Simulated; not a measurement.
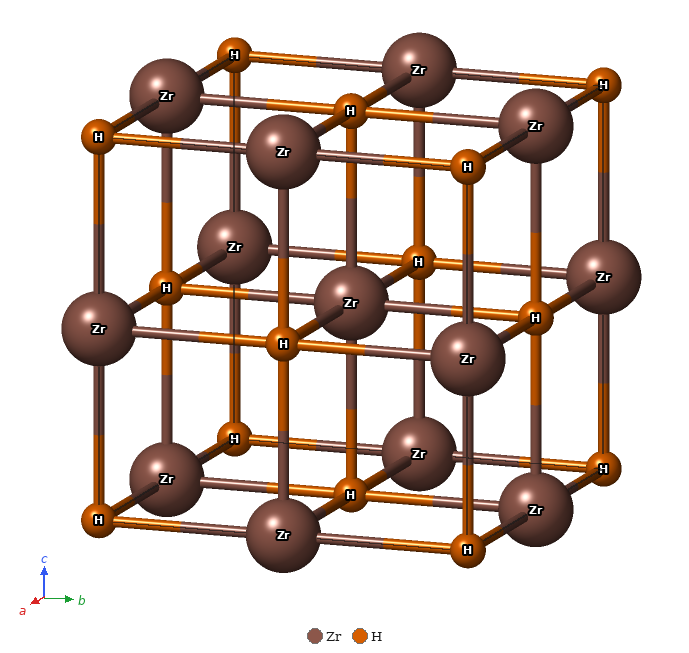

Shown here is a ball-and-stick view of the crystal, taken slightly off an axis. The frame is the conventional unit cell; atoms at its boundary are shown with their periodic copies. Cell: a = 4.60 Å, b = 4.60 Å, c = 4.60 Å, α = 90.00°, β = 90.00°, γ = 90.00°.

Provenance: a structure type filled with these elements by a generator (whether the compound takes this form wasn't checked). Earlier steps of the study, as a rule a relaxation of our own, may have changed the cell and positions, so they can lie some per cent off the listed ones. It went into a calculation with the program.

**What structure is drawn here?**

The formula is ZrH. The symmetry is that of Fm-3m (No. 225), on a face-centred cubic lattice. The arrangement is known as rock salt (NaCl type). Content of the cell: 4 Zr, 4 H (Z = 4). Zr is coordinated by six H in an octahedral arrangement at about 2.3 Å. H is linked to six Zr in an octahedral arrangement at about 2.3 Å. Some metal-metal contacts may not be counted. The bonds build a three-dimensional framework.

Level of theory and settings: DFT LDA, scalar-relativistic, plane waves, PAW, a plane-wave cutoff of 420 eV, k-points about 0.12 Å⁻¹ apart, Gaussian smearing of 0.1 eV, no spin polarisation.

**What is the electronic character?**

No gap: in this calculation bands cross the Fermi level.

**What net charge does each kind of atom have (Bader)?**

Zr +0.67 e; H -0.67 e.

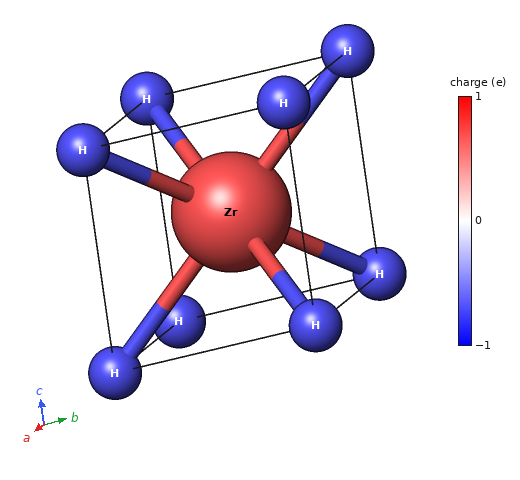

The atoms coloured by those charges. The run's cell of 2 atoms is drawn, so axes and origin can differ from the first picture.

**Has the structure come to rest?**

No. All forces vanish to within 0.01 eV/Å. The pressure is -6.8 GPa, so the cell would contract.

Cost: the LDA single point behind this (2 atoms in its input) took 20 s on one thread of Arm Neoverse V1, with a peak memory of 0.35 GiB. Launch command: `dft run input.yaml --threads 1 --pin off --max-ram 2560MiB --backend cpu --events-out ev --progress --plain --runs-dir out`. The host was shared, so the time is rough. The program was a development build.
